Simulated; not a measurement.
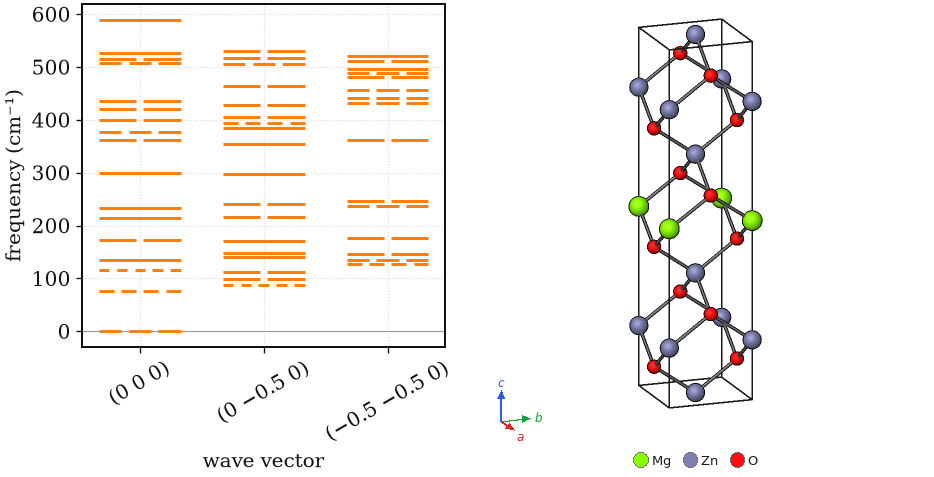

The plot gives the computed phonon frequencies at several wave vectors (in fractions of the reciprocal vectors of the given cell) for MgZn₅O₆, space group P-4m2 (No. 115) (cell built by us, not taken from a database). Imaginary frequencies are drawn as negative. The cell is drawn beside the plot.

The given structure:
```
CELL_PARAMETERS angstrom
3.27087 0.00000 0.00000
0.00000 3.27087 0.00000
0.00000 0.00000 13.78516
ATOMIC_POSITIONS crystal
Mg 0.00000 0.00000 0.50000
Zn 0.00000 0.00000 0.83290
Zn 0.50000 0.50000 0.00000
Zn 0.00000 0.00000 0.16710
Zn 0.50000 0.50000 0.33431
Zn 0.50000 0.50000 0.66569
O 0.50000 0.00000 0.08355
O 0.00000 0.50000 0.25062
O 0.50000 0.00000 0.41839
O 0.00000 0.50000 0.58161
O 0.50000 0.00000 0.74938
O 0.00000 0.50000 0.91645
```

How it was computed, with an electronic-structure code: harmonic phonon frequencies at the irreducible points of a q mesh with atoms at rest in the given cell, q in fractions of the reciprocal cell vectors, no long-range term at q = 0, imaginary frequencies are negative, the first points where there are many; plane waves with PAW datasets. Level: PBE, no spin polarisation.

- wave cutoff: 420 eV
- k mesh: 8×8×2
- occupations: fixed
- pressure: 0 GPa
- phonon method: linear response
- q mesh: 2×2×1

### Are there unstable modes?

No frequency is imaginary, so the structure is stable to these displacements at the wave vectors computed.

### Where does the highest mode lie?

The highest mode among the wave vectors computed lies at 589.8 cm⁻¹, at (0 0 0) (at the zone centre itself the field of polar modes is left out).

Note: response not fully shown to be converged on the k mesh; vibrations at or below zero.

Run time: the PBE phonon run behind this took 17 min on 4 threads of Intel Xeon 6975P-C (Granite Rapids), with a peak memory of 3.7 GiB. The command was `dft run input.yaml --threads 4 --pin off --max-ram 8192MiB --backend cpu --events-out ev --progress --plain --runs-dir out`. The host was shared with other jobs. The program was a development build.
